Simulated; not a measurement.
# Field-gradient calculation of CaS

The run: field-gradient calculation of CaS (2 atoms in the cell). Method and program: DFT, PBE, plane waves, PAW, spin-polarised.

Some settings of this run were made unusual or wrong on purpose. Figures and captions count atoms from 1; the log counts them from 0 in places.

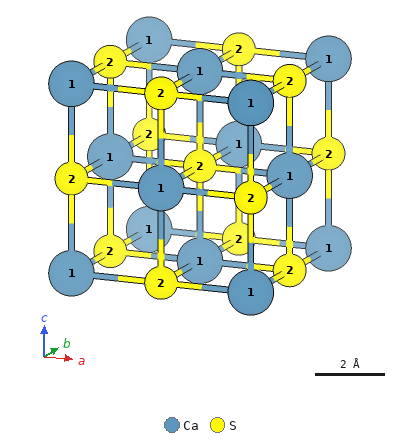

The structure (ball-and-stick view of the cell 4 times as large as that of the calculation, set on its symmetry axes, seen slightly off an axis; atoms are numbered from 1 in the order of the input). Near neighbours in the crystal (not all of them lie inside the picture): Ca has 6 S at 2.84 Å; S has 6 Ca at 2.84 Å.

**Input file**
```yaml
crystal:
  lattice:
    - [0.0, 2.843, 2.843]
    - [2.843, 0.0, 2.843]
    - [2.843, 2.843, 0.0]
  atoms:
    - { symbol: Ca, position: [0.0, 0.0, 0.0] }
    - { symbol: S, position: [0.5, 0.5, 0.5] }
kpoints:
  mp_grid: { grid: [8, 8, 8] }
scf:
  occupations: { method: fermi_dirac, width: 0.02 }
  max_iter: 80
hamiltonian:
  xc: pbe
  pseudopotentials: { kind: paw }
output:
  forces: true
  stress: true
  populations: true
  efg:
    quadrupole_moments_barn: { Ca: -0.0408, S: -0.0694 }
    contact_densities: true
magnetization:
  spin_polarized: true
  initial_magnetization: 40
```

Machine: 1 thread of an x86-64 CPU, shared host.

Command:
```bash
dft run input.yaml --threads 1 --pin off --max-ram 2560MiB --backend cpu --events-out ev --progress --plain --runs-dir out
```

**What the program printed**
```
Engine: dft, x86_64-unknown-linux-gnu
Pseudopotentials: kind: paw
Pseudopotential: Ca, paw, valence charge 10, recommended cutoff 420 eV (normal), Ca.paw
Pseudopotential: S, paw, valence charge 6, recommended cutoff 420 eV (normal), S.paw
Functional definition: PBE
  parameter kappa = 0.804
  parameter beta = 0.06672455060314922
  exchange = pbe_x(kappa = kappa, mu = beta*pi^2/3)
  correlation = pbe_c(beta = beta)
Crystal: 2 atoms, lattice volume = 45.958 Å³
Basis set: ecut = 420 eV, 893 PW (Γ), exchange–correlation on 54×54×54 points (8 copies of the dense FFT grid, shifted against one another)
Bands: 34, of which v1, the nominal top of the filled ones, is band 8 counted from 1 (7 counted from 0)
Symmetry: 48 space group operations
Space group: Fm-3m (ITA 225), of the structure as read, at distance tolerance 3.6e-5 Å
Magnetic group: BNS 225.116 (UNI 1618), of the structure as read, at distance tolerance 3.6e-5 Å
k-points: 29 of 512
Non-local potential: Ca, projectors of the file, l = 0: 3, l = 1: 2, l = 2: 2
Non-local potential: S, projectors of the file, l = 0: 2, l = 1: 2, l = 2: 2
PAW form: soft (Blöchl's): semilocal exchange-correlation on the pseudo side does not see the compensation charge
PAW one-centre angular grid: Ca, 110 points (default); XC on 64 Gauss nodes
PAW one-centre angular grid: S, 110 points (default); XC on 64 Gauss nodes
Initial density: superposition of atomic densities (chi_scale 0.1, normalization cell, long waves kept (reshape's long-wave potential 0.00 eV rms))
Starting moments: Σ|m| = 40 μB on 2 of 2 sites
Initial wavefunctions: pseudopotential atomic-orbital guess
Functional: x = pbe(κ = 0.804, μ = 0.2195149727645171), c = pbe(β = 0.06672455060314922)
SCF iter   1: F=—  HF=-2694.004845 eV  |F-HF|=—  |Δ(HF+E_count)|=         —  Δρ=3.39e-1 (↑2.75e-1 ↓3.39e-1)  dr2=1.08e1  dr2_m=3.90e1  M=3.417 μB ∫|m|=3.419 μB  β_m=0.30  ethr=3.10e-3  ⟨swp⟩=6.8  Hψ=11339  notcnv=0  defer=214
preconditioner: auto → Kerker (q_TF=auto, 2.288 Å⁻¹)  [metal: Δε(μ)=0.023 eV  Ē_g=24.480 eV  σ=0.020 eV  W_gap=0.28  n_scr=14 (ndim 8)  ℏωp=18.2 eV  f_vac=0.000  D(μ)=3.07/eV (n_scr^D=26)]
spin=Collinear: Kerker preconditioning applied to the charge; magnetization (m = ρ↑ − ρ↓) channel mixes plain (no charge-response kernel on spin).
SCF iter   2: F=—  HF=-2707.003494 eV  |F-HF|=—  |Δ(HF+E_count)|=    1.30e1  Δρ=2.55e-1 (↑2.52e-1 ↓2.55e-1)  dr2=1.82e-1  dr2_m=2.70e1  M=0.355 μB ∫|m|=0.583 μB  β_m=0.30  ethr=3.10e-3  ⟨swp⟩=2.2  Hψ=3502  notcnv=0  defer=889
preconditioner: auto → none  [insulator: Δε(μ)=0.047 eV  Ē_g=24.839 eV  σ=0.020 eV  W_gap=0.50  n_scr=14 (ndim 8)  ℏωp=18.2 eV  f_vac=0.000  D(μ)=1.19/eV (n_scr^D=8)  ε∞_Penn≈1.5]
SCF iter   3: F=—  HF=-2715.366006 eV  |F-HF|=—  |Δ(HF+E_count)|=    8.36e0  Δρ=1.84e-1 (↑1.82e-1 ↓1.84e-1)  dr2=1.65e-1  dr2_m=1.41e1  M=0.015 μB ∫|m|=0.410 μB  β_m=0.30  ethr=1.14e-3  ⟨swp⟩=2.1  Hψ=2589  notcnv=0  defer=895
SCF iter   4: F=—  HF=-2719.537582 eV  |F-HF|=—  |Δ(HF+E_count)|=    4.17e0  Δρ=1.31e-1 (↑1.31e-1 ↓1.27e-1)  dr2=7.70e-2  dr2_m=7.01e0  M=0.000 μB ∫|m|=0.312 μB  β_m=0.30  ethr=1.03e-3  ⟨swp⟩=2.7  Hψ=2083  notcnv=0  defer=895
SCF iter   5: F=—  HF=-2721.439502 eV  |F-HF|=—  |Δ(HF+E_count)|=    1.90e0  Δρ=9.15e-2 (↑9.07e-2 ↓9.15e-2)  dr2=2.19e-2  dr2_m=3.49e0  M=0.000 μB ∫|m|=0.243 μB  β_m=0.30  ethr=4.81e-4  ⟨swp⟩=2.6  Hψ=2123  notcnv=0  defer=891
SCF iter   6: F=—  HF=-2722.365725 eV  |F-HF|=—  |Δ(HF+E_count)|=   9.26e-1  Δρ=6.49e-2 (↑6.41e-2 ↓6.49e-2)  dr2=2.91e-3  dr2_m=1.75e0  M=0.000 μB ∫|m|=0.184 μB  β_m=0.30  ethr=1.37e-4  ⟨swp⟩=2.5  Hψ=2122  notcnv=0  defer=891
Mixer restart at iter 6: flushing history
spin-set hold released at iteration 6 (site moments contracting): the magnetisation degrees of freedom join the quasi-Newton model from the next iteration; the mixer history was flushed
SCF iter   7: F=—  HF=-2722.814948 eV  |F-HF|=—  |Δ(HF+E_count)|=   4.49e-1  Δρ=4.60e-2 (↑4.55e-2 ↓4.60e-2)  dr2=7.10e-4  dr2_m=8.81e-1  M=0.000 μB ∫|m|=0.141 μB  β_m=0.65  ethr=1.82e-5  ⟨swp⟩=2.1  Hψ=2172  notcnv=0  defer=891
SCF iter   8: F=—  HF=-2723.260542 eV  |F-HF|=—  |Δ(HF+E_count)|=   4.46e-1  Δρ=1.36e-3 (↑6.56e-4 ↓1.36e-3)  dr2=1.40e-3  dr2_m=2.99e-4  M=0.000 μB ∫|m|=0.020 μB  β_m=0.58  ethr=4.44e-6  ⟨swp⟩=3.4  Hψ=3015  notcnv=0  defer=891
SCF iter   9: F=—  HF=-2723.260653 eV  |F-HF|=—  |Δ(HF+E_count)|=   1.11e-4  Δρ=7.21e-4 (↑7.21e-4 ↓3.47e-4)  dr2=2.07e-4  dr2_m=1.08e-4  M=0.000 μB ∫|m|=0.012 μB  β_m=0.53  ethr=4.44e-6  ⟨swp⟩=2.1  Hψ=2151  notcnv=0  defer=891
SCF iter  10: F=—  HF=-2723.260749 eV  |F-HF|=—  |Δ(HF+E_count)|=   9.60e-5  Δρ=3.53e-4 (↑3.53e-4 ↓3.18e-4)  dr2=1.36e-6  dr2_m=4.74e-5  M=0.000 μB ∫|m|=0.008 μB  β_m=0.77  ethr=1.29e-6  ⟨swp⟩=1.7  Hψ=1235  notcnv=0  defer=891
SCF iter  11: F=—  HF=-2723.260531 eV  |F-HF|=—  |Δ(HF+E_count)|=   2.18e-4  Δρ=7.17e-5 (↑7.17e-5 ↓5.82e-5)  dr2=3.27e-7  dr2_m=1.71e-6  M=0.000 μB ∫|m|=0.001 μB  β_m=0.80  ethr=8.52e-9  ⟨swp⟩=2.1  Hψ=2345  notcnv=0  defer=891
SCF iter  12: F=—  HF=-2723.260535 eV  |F-HF|=—  |Δ(HF+E_count)|=   3.98e-6  Δρ=9.09e-6 (↑9.09e-6 ↓8.53e-6)  dr2=2.38e-8  dr2_m=2.57e-8  M=0.000 μB ∫|m|=0.000 μB  β_m=0.77  ethr=6.25e-10  ⟨swp⟩=10.8  Hψ=12320  notcnv=0
SCF iter  13: F=—  HF=-2723.260535 eV  |F-HF|=—  |Δ(HF+E_count)|=   3.94e-8  Δρ=1.17e-6 (↑1.17e-6 ↓7.22e-7)  dr2=2.75e-10  dr2_m=3.07e-10  M=0.000 μB ∫|m|=0.000 μB  β_m=0.86  ethr=1.49e-10  ⟨swp⟩=3.4  Hψ=3813  notcnv=0
SCF iter  14: F=-2723.260535 eV  HF=-2723.260535 eV  |F-HF|=1.46e-11  |Δ(HF+E_count)|=  6.91e-10  Δρ=9.92e-8 (↑9.92e-8 ↓9.71e-8)  dr2=4.50e-13  dr2_m=3.85e-12  M=0.000 μB ∫|m|=0.000 μB  ethr=1.72e-12  ⟨swp⟩=2.8  Hψ=4517  notcnv=0
SCF 1 converged in 14 iterations: F = -2723.260535 eV  dr2 = 4.50e-13
  greatest PAW one-centre occupation: 0.995 electrons in one spin orbital (limit 2), on the Ca atom at site 0 (counted from 0), in its partial waves of l = 0
```

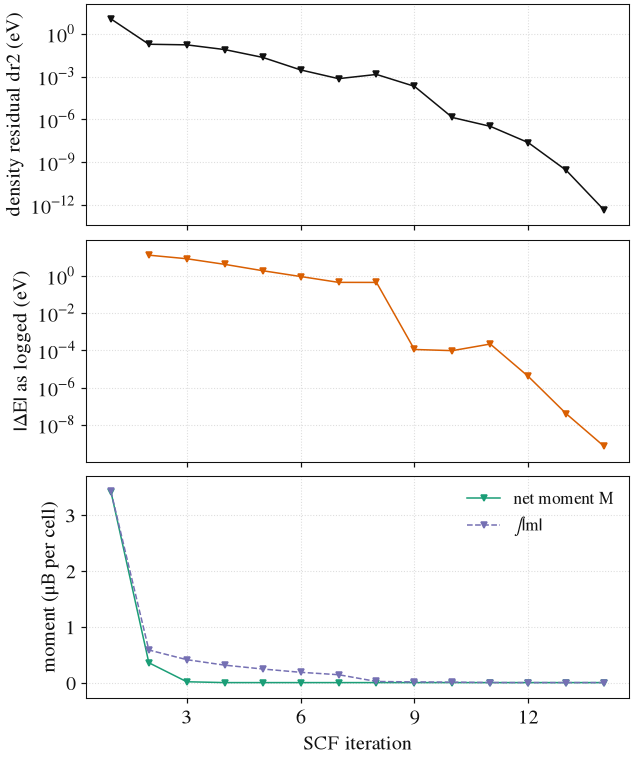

Convergence of the self-consistent field: density residual dr2, size of the energy change and magnetic moment against the SCF iteration. The residual falls almost steadily, with no more than small rises. The net moment goes from 3.4 to 0.0 μB per cell, and ∫|m| falls to zero.

```
WARN: the starting moments were not kept: the SCF closed with an absolute magnetisation of 2.1e-6 μB, where they sum to 40 μB in size (2 sites). That is at most 0.1 of that sum. Measured as dr2_m measures the in/out step, that magnetisation stands 5.8e-13 eV from none, at or under the dr2_threshold of 1.0e-7 eV: it is no larger than a step whose dr2_m would equal this threshold. The system may hold no moment; this SCF shows only that its start led to no more than that. To try another start: raise the starting moments (crystal.atoms[].spin, magnetization.per_species, magnetization.initial_magnetization, or on a non-collinear deck that types none of these the spinor_matrix: blocks that start its atoms; where the total moment is fixed, keep their sum and leave initial_magnetization as it is; typed ones take the place of any that the run laid by itself, positive ones on a crystal's lanthanoids without a Hubbard term where scf.initial_density.shell_occupations: [] is typed) or, if the notice of its spin-set hold's release reads "site moments contracting" or "site moments show no strong build", lengthen the hold (scf.mixing.spin_hold: { on: { confirm: 4 } }). Each may lead to a state that holds a moment. A second SCF, from the converged charge density, with the starting moments and any scf.initial_density.shell_occupations laid on it anew, would have followed, and was not run: the deck does not ask for one (magnetization.retry_lost_moments is false, the default). To let it run, set magnetization.retry_lost_moments: true and run the deck again, where that key's refused combinations let it; where memory then withholds it, that run's warning says so.
SCF converged after 14 iterations
Magnetization: 0.0000 μB (8.0000 up, 8.0000 down)
Absolute magnetization: 0.0000 μB (∫|ρ↑−ρ↓|, with the PAW one-centre terms)
Spin contamination: 0.0000 ħ² per cell (⟨S²⟩ above its minimum at these occupations)
Per-site moments (μB) at R_I (Å): [(-9.27954764671912e-8, 1.1727375), (9.88724502919587e-7, 1.1727375)]
Free energy (F): -2723.260535 eV
Harris-Foulkes:  -2723.260535 eV  (|F-HF|=1.46e-11)
Internal energy: -2723.260535 eV  (E = F + TS)
E sigma→0 (E₀):  -2723.260535 eV
Fermi energy:    7.193773 eV
--- Per-component energies (eV) ---
  E_band       = -133.793866
  E_kinetic    = 386.703906
  E_local      = -821.691805  (includes V_loc(G=0)·N_el)
  E_nonlocal   = 91.689058
  E_hartree    = 269.948538
  E_xc         = -236.099217
  E_vxc        = -260.925923  (∫ρ·V_xc dr)
  E_paw        = -1458.676920  (= ΣΔE_a)
  E_vpaw       = -69.466157  (= ΣTr[D̂ρ^β])
  E_aug_tail   = -0.000004  (compensation charges beyond the density's cutoff)
  E_ewald      = -955.134092
  E_smearing   = -0.000000  (= −TS)
  E_closure    = 0.000000  (closes the sum)
  Σ components = -2723.260535   (vs F -2723.260535, Δ=0.00e0)
--- Forces (eV/Å), atoms counted from 1 ---
  atom   1  Ca    -0.00000000     0.00000000     0.00000000
  atom   2  S      0.00000000    -0.00000000    -0.00000000
  max |Σ_I F_I| component: 9.93e-30 eV/Å
--- Stress (GPa, compression-positive) ---
        0.795282      -0.000000       0.000000
       -0.000000       0.795282       0.000000
       -0.000000       0.000000       0.795282
  P = ⅓ Tr σ = 0.7953 GPa (7.953 kbar)
--- PAW observables at the nuclei: V_zz in 10²¹ V/m², potentials from the cell's mean, atoms counted from 1 ---
  atom   1  Ca V_zz =    -0.000000   η = 0.0000   by run symmetry: forbidden   C_q = +0.0000 MHz
            electrostatic potential = -2213.790979 V   contact ρ = 41253.567580 e/Å³   contact ρ_s (e/Å³): all electrons -0.000012, valence -0.000012
  atom   2  S  V_zz =    +0.000000   η = 0.0000   by run symmetry: forbidden   C_q = -0.0000 MHz
            electrostatic potential = -1633.641544 V   contact ρ = 19764.100225 e/Å³   contact ρ_s (e/Å³): all electrons +0.000009, valence +0.000009
--- Band table (eV; the first three rows and the last of 58) ---
  k-point 0 ↑: bands = ["-33.1766", "-14.1560", "-14.1560", "-14.1560", "-5.3173", "6.0180", "6.0180", "6.0180", "10.1814", "10.1814", "10.1814", "10.2021", "10.7740", "10.7740", "16.8804", "19.0672", "19.0672", "19.0672", "21.9772", "21.9772", "22.7561", "22.7561", "22.7561", "30.1011", "31.6139", "31.6139", "31.6139", "32.4593", "32.4593", "32.4593", "33.1228", "33.1228", "34.8952", "34.8952"]
  k-point 1 ↑: bands = ["-33.1749", "-14.1816", "-14.1580", "-14.1580", "-5.2089", "5.3568", "5.7920", "5.7920", "10.1803", "10.4105", "10.4105", "10.9703", "11.1833", "11.1833", "17.0121", "18.6954", "18.6954", "18.8722", "20.7130", "20.7130", "23.0277", "24.3992", "24.3992", "29.0929", "29.8467", "29.8467", "31.3339", "32.5991", "32.5991", "32.9928", "32.9928", "33.9027", "35.1096", "37.0549"]
  k-point 2 ↑: bands = ["-33.1708", "-14.2423", "-14.1626", "-14.1626", "-4.9337", "4.1896", "5.3471", "5.3471", "10.3070", "10.9917", "10.9917", "12.2030", "12.2030", "12.3115", "16.3906", "17.4264", "17.4264", "19.8532", "19.9523", "19.9523", "23.6668", "26.2957", "26.3424", "26.3424", "27.5568", "27.5568", "32.4858", "32.4858", "33.2240", "33.7912", "33.7912", "35.0573", "35.7515", "38.8181"]
  k-point 28 ↓: bands = ["-33.1613", "-14.2428", "-14.2428", "-14.2156", "-4.5723", "4.2302", "4.2302", "4.4635", "10.8473", "10.8473", "12.0244", "12.4590", "12.8288", "15.3701", "16.1204", "16.2711", "16.2711", "20.1749", "20.6447", "20.6447", "23.3692", "26.0210", "27.1542", "27.1542", "28.2979", "28.3971", "28.3971", "30.3089", "31.1717", "32.1366", "34.7290", "34.7290", "36.1919", "36.1919"]
--- Löwdin populations: 2 sites ---
  site symbol       q [e]    m [muB]
     0     Ca      8.4337    -0.0000
     1      S      7.2913     0.0000
  spilling = 0.017193 (of n_electrons = 16.000000)
```

**File populations.tsv**
```
# site	symbol	l	j	q_up	q_dn
# orbitals = lowdin
# n_electrons = 16.000000
# spilling = 0.017193
0	Ca	0_3S	-	0.995363	0.995363
0	Ca	0_4S	-	0.224146	0.224146
0	Ca	1_3P	-	2.997316	2.997316
1	S	0_3S	-	0.917775	0.917775
1	S	1_3P	-	2.727859	2.727858
```

**What the run reported**

```tsv
quantity	value
outcome	converged
space group (tolerance 0.01 Å)	Fm-3m (225)
electrons treated	16
free energy	−2723.2605 eV
Fermi energy	7.194 eV
gap on the k-point mesh	2.35 eV
net moment of the cell	0.00 μB
integrated absolute moment	0.00 μB
pressure	0.80 GPa
field gradient V_zz (10²¹ V/m²)	zero at all sites
largest force (length of the vector)	under 0.001 eV/Å
wall time	3.2 s
peak memory	0.4 GiB
```

**Notes**

The input was spoiled on purpose: a spin that needn't suit the system (`magnetization`). It hardly changed the energy here: the run converged to that of the sound run within 1 meV per atom. The program warns: starting moments were lost or changed.
